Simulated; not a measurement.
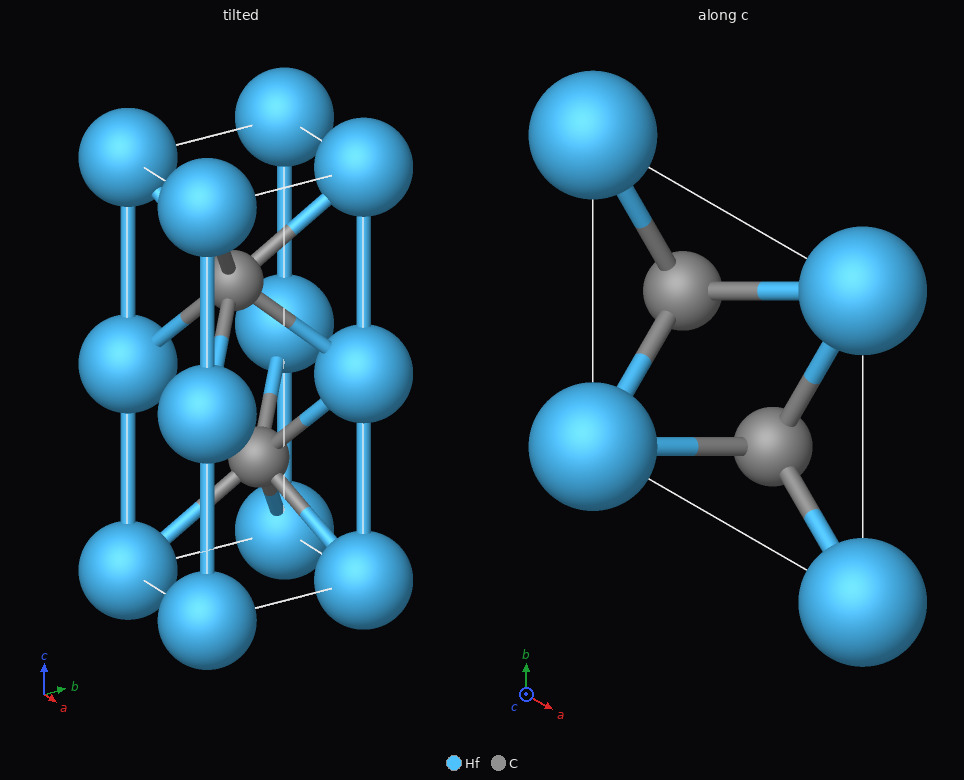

An orthographic ball-and-stick view of the structure, slightly off an axis and along the c axis. The wireframe shows the conventional unit cell.

HfC, nickel arsenide (NiAs) type, space group P6_3/mmc (No. 194), a = 3.266 Å, b = 3.266 Å, c = 5.766 Å, α = 90.00°, β = 90.00°, γ = 120.00°. Origin of the cell: a structure type filled with these elements by a generator (whether the compound takes this form wasn't checked). Earlier steps of the study, as a rule a relaxation of our own, may have changed the cell and positions, so they can lie some per cent off the listed ones. It went into a calculation with the program.

This one geometry was computed with an electronic-structure code (DFT, plane waves, PAW) at four levels of theory: r2SCAN, PBE with spin-orbit coupling, PBEsol and LDA.

> Which level gives the highest pressure at this volume, and what does that say about its equilibrium volume?

Highest: PBE with spin-orbit coupling (-0.5 GPa), which points to the largest equilibrium volume. Lowest, with the smallest volume: LDA (-10.9 GPa). Levels within 0.5 GPa of each other can't be told apart.

> How does the band gap change with the level of theory?

All levels give a metal.

> Collect the results in a table.

| level | cutoff (eV) | k-mesh of the run's cell | gap (eV) | pressure (GPa) |
| --- | --- | --- | --- | --- |
| r2SCAN | 500 | 12×12×6 | metal | -1.9 |
| PBE with spin-orbit coupling | 420 | 12×12×6 | metal | -0.5 |
| PBEsol | 420 | 12×12×6 | metal | -6.0 |
| LDA | 420 | 12×12×6 | metal | -10.9 |

Gaps are taken on the k-mesh, the band path or extra points of each run.

Wall-clock times with 4 atoms in the input: LDA single point, 3.8 s; PBEsol single point, 4.1 s; r2SCAN single point, 12 s; PBE single point with spin-orbit coupling, 36 s. They ran on 2 threads of Arm Neoverse V2. Launch command: `dft run input.yaml --threads 2 --pin off --max-ram 2662MiB --backend cpu --events-out ev --progress --plain --runs-dir out`. Each time covers all that its run computed. The hosts were shared, so the times are rough. The program was a development build.
